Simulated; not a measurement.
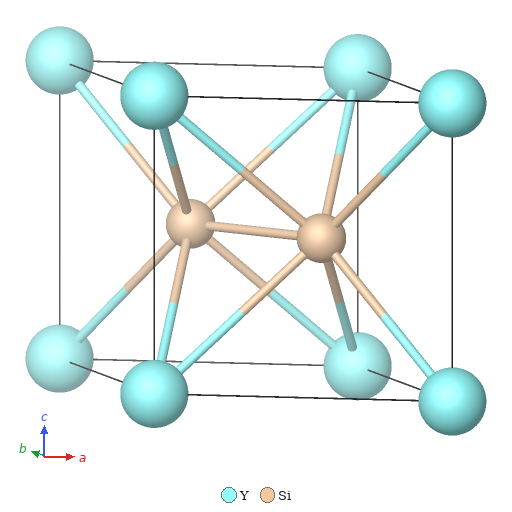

System: YSi₂, space group P6/mmm (No. 191) (cell built by us, not taken from a database). The picture shows the conventional cell.

Structure:
```yaml
crystal:
  lattice:
    - [4.14928, 0.00000, 0.00000]
    - [-2.07464, 3.59339, 0.00000]
    - [0.00000, 0.00000, 4.09188]
  atoms:
    - { symbol: Y, position: [0.00000, 0.00000, 0.00000] }
    - { symbol: Si, position: [0.33333, 0.66667, 0.50000] }
    - { symbol: Si, position: [0.66667, 0.33333, 0.50000] }
```

Method: plane-wave density functional theory, PAW datasets, Gaussian smearing 0.05 eV: equation of state, the given zero-pressure cell scaled in volume with shape and atoms relaxed (as far as symmetry leaves them free). Level: BLYP, no spin polarisation. The state reached is without moments.

exact exchange fraction 0; fraction rule fixed; exchange screening 0 1/Å; wave cutoff 420 eV; k mesh 8×8×6.

V(given) is 20.34 Å³/atom.

Describe the result: the energy above the given cell and pressure against V/V(given). The V/V(given) takes the values 0.96, 0.98, 1.00, 1.02, 1.04.

The energy above the given cell is 7.59 meV/atom at V/V(given) 0.96 and 5.92 meV/atom at 1.04; the lowest computed point is at V/V(given) 1.00 (0.00 meV/atom), and no other minimum shows. The pressure falls from 3.08 GPa at V/V(given) 0.96 to −2.39 GPa at 1.04, and changes sign near 1.00. The bulk modulus is 66 GPa. The bulk modulus pressure slope is 5.97.

```json
{"V/V(given)": "0.96", "energy above the given cell (meV/atom)": "7.59", "pressure (GPa)": "3.08"}
{"V/V(given)": "0.98", "energy above the given cell (meV/atom)": "1.83", "pressure (GPa)": "1.45"}
{"V/V(given)": "1.00", "energy above the given cell (meV/atom)": "0.00", "pressure (GPa)": "0.00"}
{"V/V(given)": "1.02", "energy above the given cell (meV/atom)": "1.47", "pressure (GPa)": "-1.21"}
{"V/V(given)": "1.04", "energy above the given cell (meV/atom)": "5.92", "pressure (GPa)": "-2.39"}
```

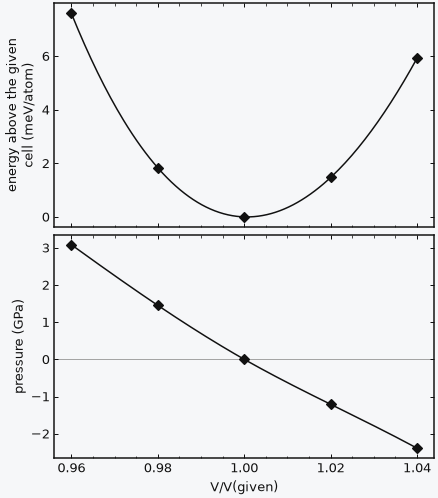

Time and hardware: 5 of the runs behind this (BLYP fixed-volume relaxation; inputs of 3 atoms) took 1.4 to 3.7 s of wall time each (median 2.2 s), on 4 threads of Arm Neoverse V1. Launch command: `dft run input.yaml --threads 4 --pin off --max-ram 8192MiB --backend cpu --events-out ev --progress --plain --runs-dir out`. The hosts were shared, so the times are rough. The program was a development build.
